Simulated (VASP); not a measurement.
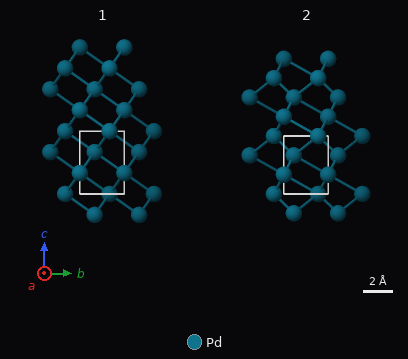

Two geometries of solid Pd (a generated structure, set up in P3_121), drawn at one scale. One is the start of a relaxation, the other its converged end. Style: ball-and-stick. Shown: the cell of the calculation, repeated 1 × 1 × 2 with one cell outlined, along the a axis.

The calculation used Kohn-Sham DFT of a periodic cell, PBEsol, VASP PAW PBE potentials, recommended in VASP. Set-up: plane-wave cutoff 600 eV; k-point mesh 6 × 6 × 4; occupations gaussian; smearing width 0.1 eV; no spin polarisation.

> Which one is relaxed?

Structure 1 is the relaxed one. The run lets cell and atoms move. The largest moves relative to the cell, 0.39 Å, are those of Pd atoms. The volume changes by +9.5 %, with a = b 3.604 → 3.621 Å (+0.5 %), c 4.089 → 4.434 Å (+8.4 %). Among the contacts that change: Pd–Pd 1.959 → 2.558 Å, Pd–Pd 2.836 → 2.561 Å. Bond angles that change, for instance: Pd–Pd–Pd 65.5° → 89.9°, Pd–Pd–Pd 156.3° → 179.9°, Pd–Pd–Pd 161.2° → 179.9°. The space group (tolerance 0.01 Å) goes from P3_121 (No. 152) to Pm-3m (No. 221). After 15 geometry steps the energy has fallen by 2681 meV per atom. The largest force component goes from 17 to 0.013 eV/Å. The pressure goes from 86.45 to 0.01 GPa. It ran on 1 thread of AMD EPYC 9R45 96-Core Processor (Zen 5) (shared host).

Limits of the set-up: the k-point mesh may be coarse for a cell with partly filled bands.

Run time: the PBEsol cell relaxation behind this (3 atoms in its input) took 3.1 min (wall time) on one MPI rank of AMD EPYC 9R45 (Zen 5). Command: `mpirun -np 1 vasp_std > vasp.out`. The machine was shared, so the time is rough.
